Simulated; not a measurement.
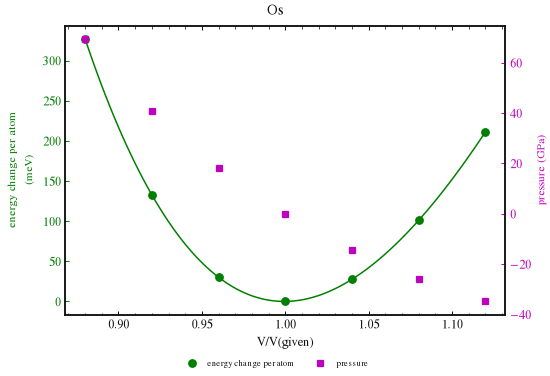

Method: plane-wave DFT, scalar-relativistic PAW made under PBE with cores redone for the functional, no dispersion; the given relaxed cell is scaled uniformly, energy at zero smearing counts from the unscaled cell, pressure at the given Fermi-Dirac smearing is positive in compression. Level: PBEsol, no spin polarisation.

```csv
setting,value
wave cutoff,420 eV
smearing width,0.1 eV
k mesh,10×10×13
```

Cell as given: a = 4.285 Å, b = 4.285 Å, c = 2.693 Å, α = 90.00°, β = 90.00°, γ = 120.00°; 3 atoms.

Energy change per atom and pressure against V/V(given) for Os, space group P6/mmm (No. 191).

V(given) is 14.28 Å³/atom.

A third-order Birch–Murnaghan fit gives V0 = 14.27 Å³/atom, B0 = 404 GPa and B′ = 4.7. The energy change per atom is 327 meV at V/V(given) 0.88 and 211 meV at 1.12; the lowest computed point is at V/V(given) 1.00 (0 meV). The pressure falls from 69 GPa at V/V(given) 0.88 to −35 GPa at 1.12, and changes sign near 1.00.

Cost: 7 timed runs behind this (PBEsol equation of state; inputs of 3 atoms) took 1.4 to 2.5 s of wall time each (median 1.4 s), on 2 threads of Intel Xeon 6975P-C (Granite Rapids). The hosts were shared with other jobs. The program was a development build.
